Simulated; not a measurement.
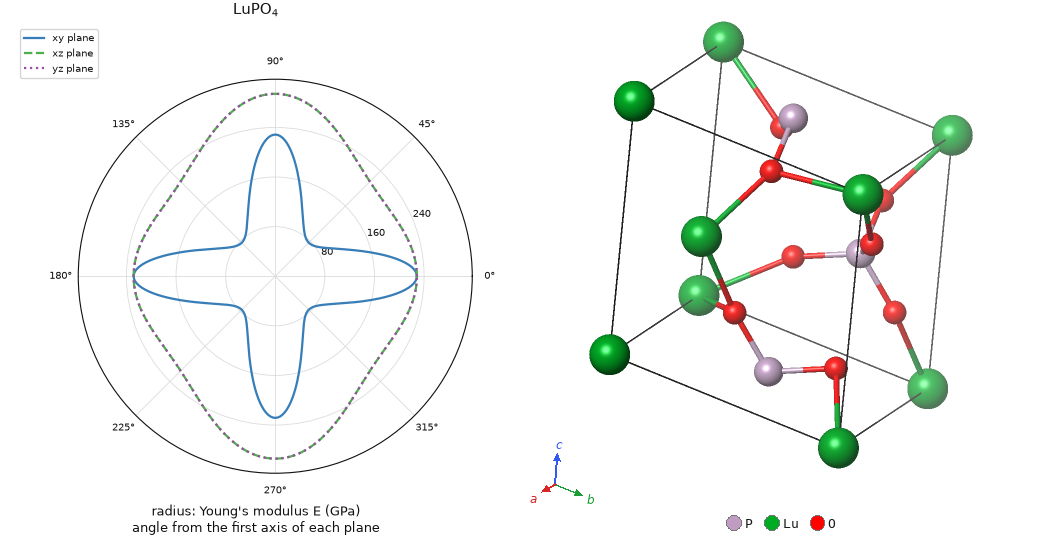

The figure shows the Young's modulus as a function of direction in the xy, xz and yz planes for LuPO₄, space group I4_1/amd (No. 141) (cell built by us, not taken from a database). The cell is drawn beside the plot.

Structure:
```yaml
crystal:
  lattice:
    - [-3.44114, 3.44114, 2.99860]
    - [3.44114, -3.44114, 2.99860]
    - [3.44114, 3.44114, -2.99860]
  atoms:
    - { symbol: P, position: [0.50000, 0.50000, 0.00000] }
    - { symbol: P, position: [0.25000, 0.75000, 0.50000] }
    - { symbol: Lu, position: [0.75000, 0.25000, 0.50000] }
    - { symbol: Lu, position: [0.00000, 0.00000, 0.00000] }
    - { symbol: O, position: [0.16114, 0.33697, 0.82417] }
    - { symbol: O, position: [0.58886, 0.91303, 0.67583] }
    - { symbol: O, position: [0.23720, 0.91303, 0.32417] }
    - { symbol: O, position: [0.51280, 0.33697, 0.17583] }
    - { symbol: O, position: [0.66303, 0.83886, 0.17583] }
    - { symbol: O, position: [0.08697, 0.76280, 0.67583] }
    - { symbol: O, position: [0.08697, 0.41114, 0.32417] }
    - { symbol: O, position: [0.66303, 0.48720, 0.82417] }
```

Computed with an electronic-structure code: plane-wave density functional theory, PAW datasets, Gaussian smearing 0.05 eV: elastic constants from the stress of strained cells with relaxed atoms, Voigt order in the Cartesian frame of the cell vectors, engineering shear strains. Level: PBE, no spin polarisation.

PAW set soft_2; wave cutoff 420 eV; k mesh 6×6×6; symmetry use detected.

This calculation gives: bulk modulus 140.6 GPa, shear modulus 67.2 GPa, least Young's modulus over all directions 76.4 GPa and largest 294.2 GPa.

Now the level changes from PBE to r2SCAN, and the cell is that level's own (11.46 against 11.84 Å³/atom). The second calculation uses wave cutoff 500.0 eV and k mesh 4×4×4. Predict the effect.

The bulk modulus rises from 140.6 to 162.4 GPa (+16 %), the shear modulus rises from 67.2 to 75.7 GPa (+13 %), the least Young's modulus over all directions rises from 76.4 to 81.9 GPa (+7.2 %) and the largest rises from 294.2 to 328.1 GPa (+12 %).

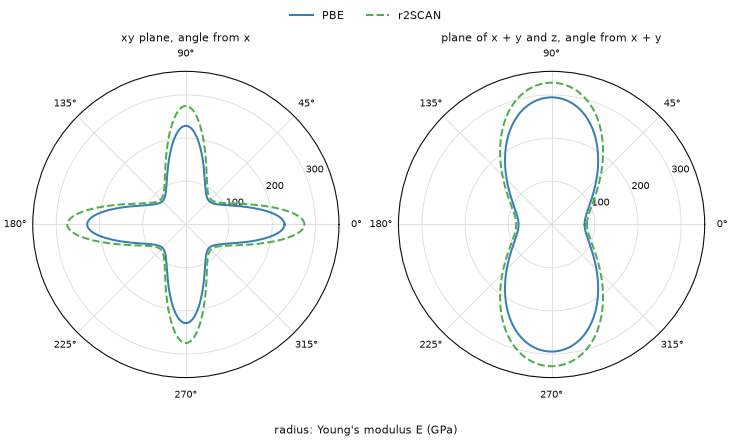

The two results together.

Wall times with 12 atoms in the input: r2SCAN elastic-constant run, 4.6 min; PBE elastic-constant run, 7.9 min. They ran on 4 threads of Arm Neoverse V2. Launch command: `dft run input.yaml --threads 4 --pin off --max-ram 8192MiB --backend cpu --events-out ev --progress --plain --runs-dir out`. This isn't a like-for-like benchmark. The hosts were shared with other jobs. The program was a development build.
